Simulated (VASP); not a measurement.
# What a change does: single-point calculation on C

System: C (Fd-3m, 2 atoms in the cell).
Method of the first run: DFT, plane waves, PAW, settings varied from a r2SCAN run (VASP 6.6.1).

The structure was built on a prototype by a generator. The geometry comes from this level: r2SCAN (a point of a series of strains). 

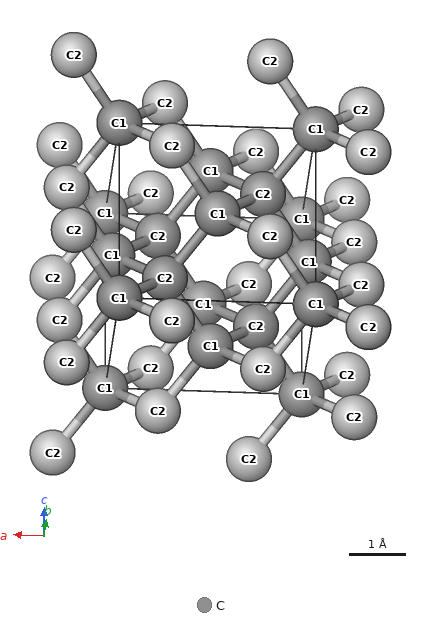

Figure 1. The input geometry (ball-and-stick view of the cell 4 times as large as that of the calculation, set on its symmetry axes, seen at an oblique angle; neighbours outside the cell are drawn fainter; atoms are numbered from 1 in the order of the input).

INCAR, the first run:
```
ENCUT = 520.000000
SIGMA = 0.010000
EDIFF = 1.00e-07
ALGO = Normal
METAGGA = R2SCAN
PREC = Accurate
IBRION = -1
ISIF = 2
ISMEAR = 0
NBANDS = 11
NSW = 0
LASPH = .TRUE.
LCHARG = .FALSE.
LWAVE = .FALSE.
LREAL = .FALSE.
LMAXMIX = 6
NELM = 67
```

KPOINTS, the first run:
```
KPOINTS created by Atomic Simulation Environment
0
Gamma
12 12 12
0 0 0
```

POSCAR, the first run:
```
C
 1.0000000000000000
     0.0000000000000000    1.7801241425321852    1.7801241425321852
     1.7801241425321852    0.0000000000000000    1.7801241425321852
     1.7801241425321852    1.7801241425321852    0.0000000000000000
 C
   2
Cartesian
  0.0000000000000000 -0.0000000000000000  0.0000000000000000
  0.8900620712660925  0.8900620712660925  0.8900620712660925
```

Launched with:
```bash
mpirun -np 1 vasp_std
```

Hardware: 1 CPU thread, shared host.

OSZICAR and lines of OUTCAR (the first run):
```
N       E                     dE             d eps       ncg     rms          rms(c)
DAV:   1    -0.199537968520E+01   -0.19954E+01   -0.49721E+03  1643   0.745E+02
DAV:   2    -0.215858996064E+02   -0.19591E+02   -0.19095E+02  2060   0.127E+02
DAV:   3    -0.219513706726E+02   -0.36547E+00   -0.36468E+00  1836   0.133E+01
DAV:   4    -0.219519541899E+02   -0.58352E-03   -0.58351E-03  1721   0.663E-01
DAV:   5    -0.219519548371E+02   -0.64723E-06   -0.64723E-06  1801   0.207E-02    0.516E+00
DAV:   6    -0.197544395548E+02    0.21975E+01   -0.26037E-01  1657   0.369E+00    0.387E+00
DAV:   7    -0.196558886704E+02    0.98551E-01   -0.24886E-01  1587   0.360E+00    0.767E-01
DAV:   8    -0.196568496569E+02   -0.96099E-03   -0.42338E-03  1806   0.565E-01    0.405E-01
DAV:   9    -0.196572128937E+02   -0.36324E-03   -0.15832E-04  1659   0.143E-01    0.144E-02
DAV:  10    -0.196572131934E+02   -0.29968E-06   -0.27400E-06  1818   0.135E-02    0.792E-03
DAV:  11    -0.196572135006E+02   -0.30721E-06   -0.72900E-07  1715   0.777E-03    0.548E-04
DAV:  12    -0.196572134596E+02    0.41036E-07   -0.74408E-09   864   0.684E-04
   1 F= -.19657213E+02 E0= -.19657213E+02  d E =-.675864-133
[... from OUTCAR:]
   NELECT =       8.0000    total number of electrons
 E-fermi :   9.9643
  free  energy   TOTEN  =       -19.6572134596 eV
  energy  without entropy=      -19.6572134596  energy(sigma->0) =      -19.65721346
```

For the second run the input was changed thus:
```diff
-SIGMA = 0.010000
-ISMEAR = 0
-LMAXMIX = 6
-NELM = 67
+ISMEAR = -5
+SIGMA = 0.1
+NELM = 85
```

Predict how the results change.

The energy doesn't change within 0.01 meV per atom. The number of SCF iterations is the same.

OSZICAR and lines of OUTCAR (the second run):
```
N       E                     dE             d eps       ncg     rms          rms(c)
DAV:   1    -0.199685335098E+01   -0.19969E+01   -0.49721E+03  1643   0.745E+02
DAV:   2    -0.215858996064E+02   -0.19589E+02   -0.19124E+02  2060   0.127E+02
DAV:   3    -0.219513706726E+02   -0.36547E+00   -0.36468E+00  1836   0.133E+01
DAV:   4    -0.219519541899E+02   -0.58352E-03   -0.58351E-03  1721   0.663E-01
DAV:   5    -0.219519548371E+02   -0.64723E-06   -0.64723E-06  1801   0.207E-02    0.516E+00
DAV:   6    -0.197544395548E+02    0.21975E+01   -0.26037E-01  1657   0.369E+00    0.387E+00
DAV:   7    -0.196558886704E+02    0.98551E-01   -0.24886E-01  1587   0.360E+00    0.767E-01
DAV:   8    -0.196568496569E+02   -0.96099E-03   -0.42338E-03  1806   0.565E-01    0.405E-01
DAV:   9    -0.196572128937E+02   -0.36324E-03   -0.15832E-04  1659   0.143E-01    0.144E-02
DAV:  10    -0.196572131934E+02   -0.29969E-06   -0.27400E-06  1818   0.135E-02    0.792E-03
DAV:  11    -0.196572135006E+02   -0.30722E-06   -0.72900E-07  1715   0.777E-03    0.548E-04
DAV:  12    -0.196572134596E+02    0.41035E-07   -0.74405E-09   864   0.684E-04
   1 F= -.19657213E+02 E0= -.19657213E+02  d E =0.000000E+00
[... from OUTCAR:]
   NELECT =       8.0000    total number of electrons
 E-fermi :   9.9643
  free  energy   TOTEN  =       -19.6572134596 eV
  energy  without entropy=      -19.6572134596  energy(sigma->0) =      -19.65721346
```

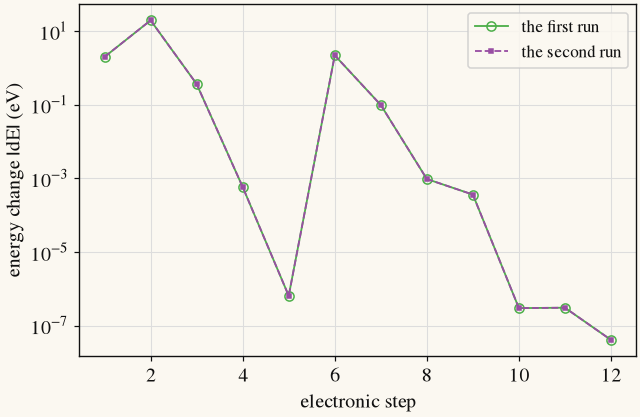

Figure 2. Convergence of the two runs: energy change |dE| against the electronic step. The first run takes 12 steps in all, and the second run takes 12.

The two runs side by side:

| quantity | the first run | the second run |
| --- | --- | --- |
| outcome | converged | converged |
| free energy per atom (eV) | −9.8286 | −9.8286 |
| gap on the mesh (eV) | 4.36 | 4.36 |
| pressure (GPa) | 1.13 | 1.13 |
| largest force (eV/Å) | 0.000 | 0.000 |
| SCF iterations | 12 | 12 |
| irreducible k-points | 72 | 72 |

Timing: of two timed runs behind this (inputs of 2 atoms), the shorter took 24 s of wall time and the longer 26 s, on one MPI rank of Intel Xeon Platinum 8488C. The machines were shared, so the times are rough.
